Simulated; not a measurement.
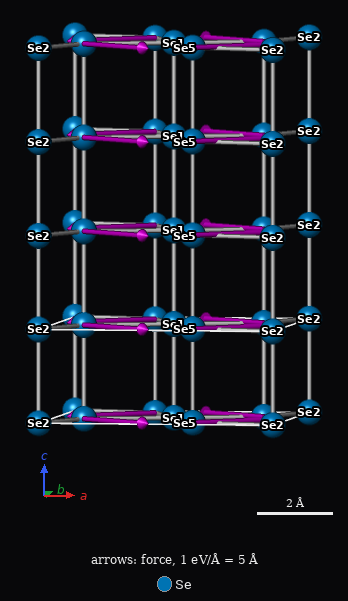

Starting geometry of solid Se (a generated structure, set up in P4/mbm) (coarse preliminary run) with the computed forces as purple arrows. A ball-and-stick model of the cell of the calculation, repeated 1 × 1 × 4 with one cell outlined, seen from a free direction.

Method: DFT PBE, scalar-relativistic, plane waves, PAW. Set-up: plane-wave cutoff 420 eV; k-point mesh 4 × 4 × 6; occupations gaussian; smearing width 0.1 eV; no spin polarisation; cell and atoms relaxed; force threshold 0.04 eV/Å; at most 70 steps.

### Is this structure relaxed? If not, where do the atoms go?

It isn't relaxed: the largest force vector, on Se atoms, is 0.59 eV/Å. Measured relative to the changing cell, the final displacements run against the starting forces (cosine between the two patterns −1.00). The largest moves relative to the cell, 0.18 Å, are those of Se atoms. The drawn cell changes as follows: a = b 6.322 → 7.185 Å (+13.7 %), c 2.505 → 2.975 Å (+18.7 %); the volume changes by +53.4 %. Some distances before and after: Se–Se 2.505 → 2.975 Å, Se–Se 2.453 → 2.869 Å, Se–Se 2.446 → 2.413 Å. Bond angles that change, for instance: Se–Se–Se 131.3° → 124.6°, Se–Se–Se 114.4° → 117.7°. The space group stays P4/mbm (No. 127). Over 10 accepted moves (14 points after the start) the energy falls by 898 meV per atom. Largest force component: 0.42 eV/Å at the start, 0.015 eV/Å at the end. The pressure goes from 48.78 to 0.12 GPa. The line search rejected the trial steps at points 6, 10 of the run, counted from 0. The SCF was repeated twice at an unchanged geometry on a basis and grid sized afresh for the cell, which shifted the energy by 8.7 meV per atom at most.

Limits of the set-up: the k-point mesh may be coarse for a cell with partly filled bands.

Run time: the PBE cell relaxation behind this (6 atoms in its input) took 2.8 min (wall time) on one thread of Arm Neoverse V1, with a peak memory of 0.46 GiB. Command: `dft run input.yaml --threads 1 --pin off --max-ram 2560MiB --backend cpu --events-out ev --progress --plain --runs-dir out`. The host was shared with other jobs. The program was a development build.
